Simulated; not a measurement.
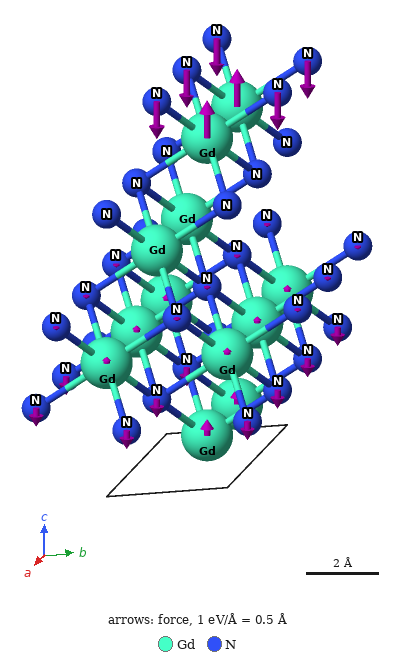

Starting geometry of a slab of composition GdN (cut from the Fm-3m phase) with the computed forces as purple arrows. The picture is a ball-and-stick view of the 2 × 1 repeat of the cell, outlined in the plane, without the vacuum, seen slightly off an axis.

The slab is the (1 1 1) face of GdN.

The calculation used an electronic-structure code, DFT PBE, scalar-relativistic, plane waves, PAW. Set-up: plane-wave cutoff 420 eV; k-point mesh 12 × 12 × 1; occupations gaussian; smearing width 0.1 eV; collinear spin; dipole correction; atoms relaxed in a fixed cell; force threshold 0.02 eV/Å; at most 60 steps.

What follows when this structure is relaxed?

Answer. It isn't relaxed: the largest force vector, on N atoms, is 2.19 eV/Å. The atoms end up moving mostly along the starting forces (cosine between the two patterns 0.88). The largest move relative to the layer's centre is that of an N atom, 0.41 Å along the normal (−c). Largest moves by element: N 0.41 Å, Gd 0.29 Å. The lattice vectors keep their values. Among the contacts that change: Gd–N 2.492 → 2.164 Å, Gd–N 2.492 → 2.758 Å, Gd–N 2.492 → 2.733 Å, Gd–N 2.492 → 2.299 Å. Bond angles that change, for instance: N–Gd–N 180.0° → 157.4°, N–Gd–N 90.0° → 109.1°, Gd–N–Gd 90.0° → 109.1°. Over 7 accepted moves (8 points after the start) the energy falls by 1.361 eV per cell of the calculation. Largest force component: 2.2 eV/Å at the start, 0.0073 eV/Å at the end. 1 step only repeated the SCF at the same geometry.

The PBE relaxation behind this (8 atoms in its input) took 3.7 min (wall time) on 4 threads of Arm Neoverse V2, with a peak memory of 1.1 GiB. The command was `dft run input.yaml --threads 4 --pin off --max-ram 10240MiB --backend cpu --events-out ev --progress --plain --runs-dir out`. The host was shared, so the time is rough. The program was a development build.
